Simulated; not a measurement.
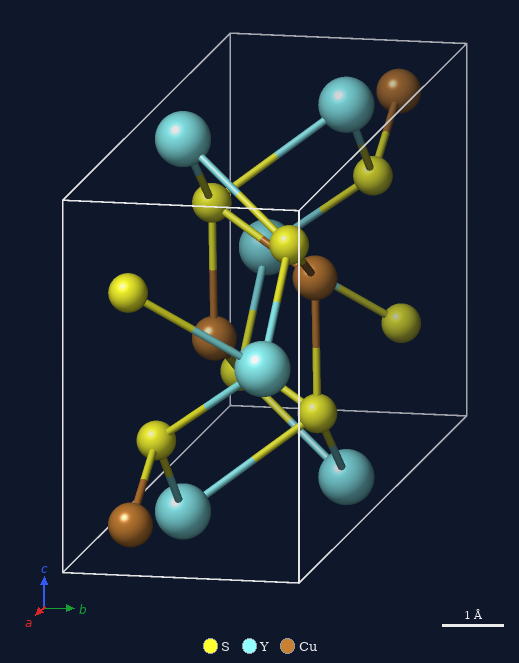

An orthographic ball-and-stick view of the structure, slightly off an axis. The outline marks the conventional unit cell. Cell: a = 13.44 Å, b = 3.99 Å, c = 6.28 Å, α = 90.00°, β = 90.00°, γ = 90.00°.

About the cell: it is a generated cell, made by putting these elements into a known structure type (the compound may or may not exist in this form), and it is unrelaxed. It was run through an electronic-structure code as a DFT input.

Q: Describe the arrangement of the atoms.

A: The formula is YCuS2. The atoms follow space group Pnma (No. 62); the Bravais lattice is primitive orthorhombic. Content of the cell: 4 Y, 4 Cu, 8 S (Z = 4). The Y atoms are each bonded to six S in a distorted octahedral arrangement at about 2.7 to 2.8 Å. The coordination shell of Cu holds four S in a distorted tetrahedral arrangement at about 2.3 to 2.5 Å. S takes two kinds of site: 4c with three Y and one Cu (about 2.7 Å to Y, 2.3 Å to Cu); 4c with three Y and three Cu (about 2.8 Å to Y, 2.3 to 2.5 Å to Cu). Some metal-metal contacts may not be counted. The bonds build a three-dimensional framework.

Computed with an electronic-structure code, DFT, PAW plane waves, r2SCAN. Settings: a basis cut at 500 eV, a 2×7×4 k-point grid, Fermi-Dirac smearing of 0.03 eV, no spin polarisation.

Q: Metal or not?

A: A semiconductor at this level, with a gap of 2.07 eV on the k-mesh.

Q: State the Bader charges by element.

A: Y +2.03 e; Cu +0.50 e; S -1.26 e.

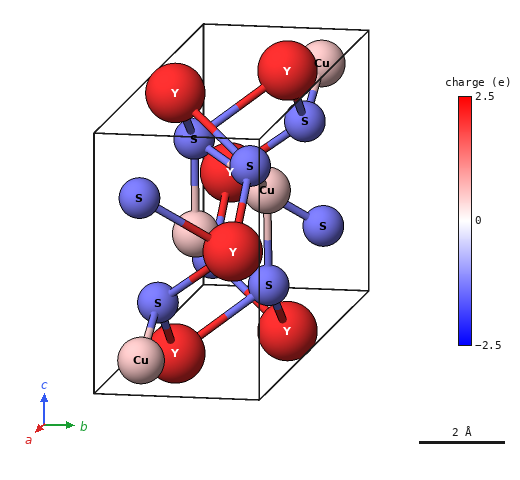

The atoms coloured by those charges. The run's cell of 16 atoms is drawn.

Q: Do the forces and the stress vanish for this geometry?

A: No. The largest force is 0.37 eV/Å, on S. The pressure is -1.0 GPa, so the cell would contract.

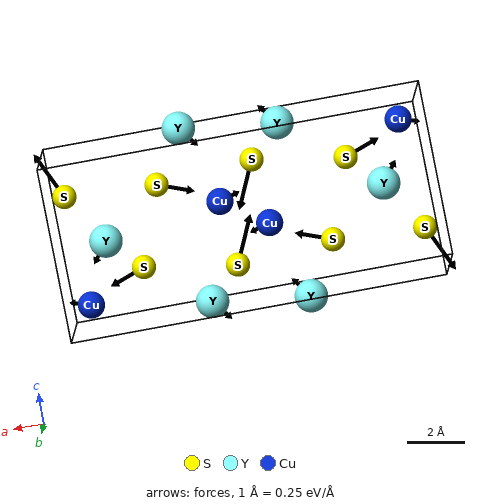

The forces as arrows. The run's cell of 16 atoms is drawn.

Time and hardware: the run behind this (16 atoms in its input) took 3 min of wall time on one thread (processor not recorded). The program was a development build.
